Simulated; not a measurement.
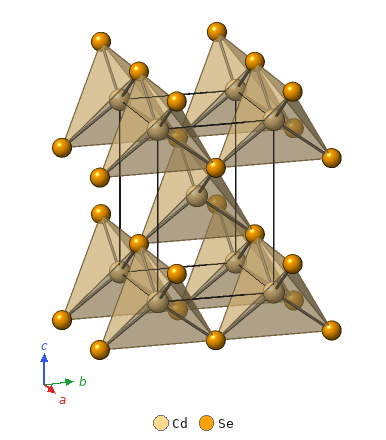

This polyhedral model is shown slightly off an axis. The lines enclose the conventional unit cell; boundary atoms appear with their images. Some atoms of the next cells are drawn as well.

CdSe, space group I-4m2 (No. 119), a = 4.194 Å, b = 4.194 Å, c = 6.136 Å, α = 90.00°, β = 90.00°, γ = 90.00°. The initial geometry was a structure type filled with these elements by a generator (whether the compound takes this form wasn't checked). The cell was then strained or its atoms displaced on purpose. It went into a calculation with the program.

This one geometry was computed with an electronic-structure code (DFT, plane waves, PAW) at three levels of theory: r2SCAN, PBE and HSE06. It was relaxed with r2SCAN and then strained.

> How does the band gap change with the level of theory?

PBE: a gap of 0.65 eV, direct; r2SCAN: a gap of 1.15 eV, direct; HSE06: a gap of 1.60 eV, direct.

> Collect the results in a table.

| level | cutoff (eV) | k-mesh of the run's cell | gap (eV) | pressure (GPa) |
| --- | --- | --- | --- | --- |
| r2SCAN | 500 | 8×8×8 | 1.15 | 4.0 |
| PBE | 420 | 8×8×8 | 0.65 | 5.4 |
| HSE06 | 420 | 6×6×6 | 1.60 | 4.2 |

Gaps are taken on the k-mesh, the band path or extra points of each run.

Wall times with 2 atoms in the input: PBE single point, 2.1 s; r2SCAN single point, 5.1 s; HSE06 single point, 49 s. They ran on 4 threads (processor not recorded). Each time covers all that its run computed. The program was a development build.
